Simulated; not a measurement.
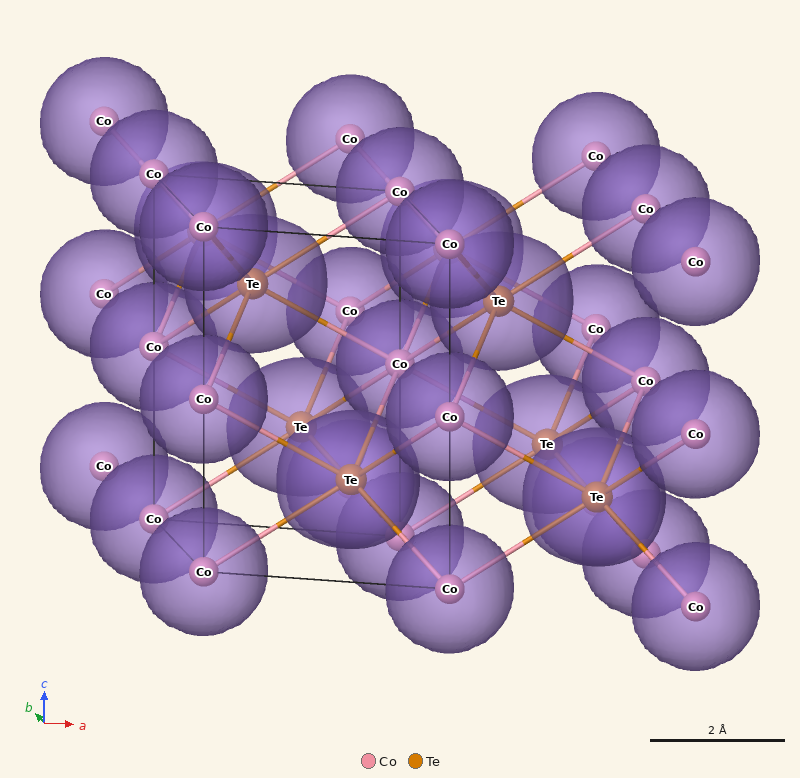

*CoTe. Isosurface of the valence pseudo-density at 0.5 e/Å³ (purple), seen slightly off an axis. Sticks mark near contacts.*

Space group P6₃/mmc; a generated structure, not necessarily the stable one; computed pressure about −6 GPa in this cell; computed without spin polarisation.

Method: DFT PBEsol, scalar-relativistic, plane waves, PAW.

The density is the valence pseudo-density of a PAW calculation; it isn't the true density close to the nuclei.

Input file:

```
crystal:
  lattice:
    - [3.9102895109, 0.0, 0.0]
    - [-1.9551447554, 3.3864100526, 0.0]
    - [0.0, 0.0, 5.2991452761]
  atoms:
    - { symbol: Co, position: [0.0, 0.0, 0.0] }
    - { symbol: Co, position: [0.0, 0.0, 0.5] }
    - { symbol: Te, position: [0.6666666667, 0.3333333333, 0.25] }
    - { symbol: Te, position: [0.3333333333, 0.6666666667, 0.75] }
basis:
  ecutwfc: 420
kpoints:
  mp_grid: { grid: [12, 12, 8] }
  band_path:
    path:
      - [[0.0, 0.0, 0.0], [0.5, 0.0, 0.0], [0.33333333, 0.33333333, 0.0], [0.0, 0.0, 0.0], [0.0, 0.0, 0.5], [0.5, 0.0, 0.5], [0.33333333, 0.33333333, 0.5], [0.0, 0.0, 0.5]]
      - [[0.5, 0.0, 0.5], [0.5, 0.0, 0.0]]
      - [[0.33333333, 0.33333333, 0.5], [0.33333333, 0.33333333, 0.0]]
    npoints: 14
hamiltonian:
  xc: pbesol
scf:
  occupations: { method: gaussian, width: 0.1 }
  n_extra_bands: 10
output:
  forces: true
  stress: true
  eigenvalues: true
  populations: true
  dos: { projected: true, de: 0.02, nscf_kmesh: { grid: [15, 15, 10] } }
  bader: true
  write_density: true
  write_potential: true
  elf: true
  volumetric_format: npy
```

Run with:

```sh
dft run input.yaml --threads 1 --pin off --max-ram 2560MiB --backend cpu --events-out ev --progress --plain --runs-dir out
```

Below, planes, directions and counts refer to the conventional cell (a = 3.91 Å, b = 3.91 Å, c = 5.30 Å, α = 90.00°, β = 90.00°, γ = 120.00°).

> What does this surface tell about the bonding?

At this value the density breaks into separate islands; it holds about 80 % of the electrons treated as valence (semicore included). It bridges none of the near contacts. It is pinched off along the shortest Co–Te (2.62 Å) contacts. On the grid the lowest density along these lines, outside the cores, is 0.38 e/Å³ (Co–Te, 2.62 Å).

> Which way does charge flow, and how much by Bader's partition?

Very little charge moves. Bader charges: Co +0.02 and Te −0.02 e.

The PBEsol single point behind this (4 atoms in its input) took 60 s on one thread of Intel Xeon Platinum 8223CL (Skylake/Cascade Lake), with a peak memory of 0.61 GiB. The host was shared with other jobs. The program was a development build.
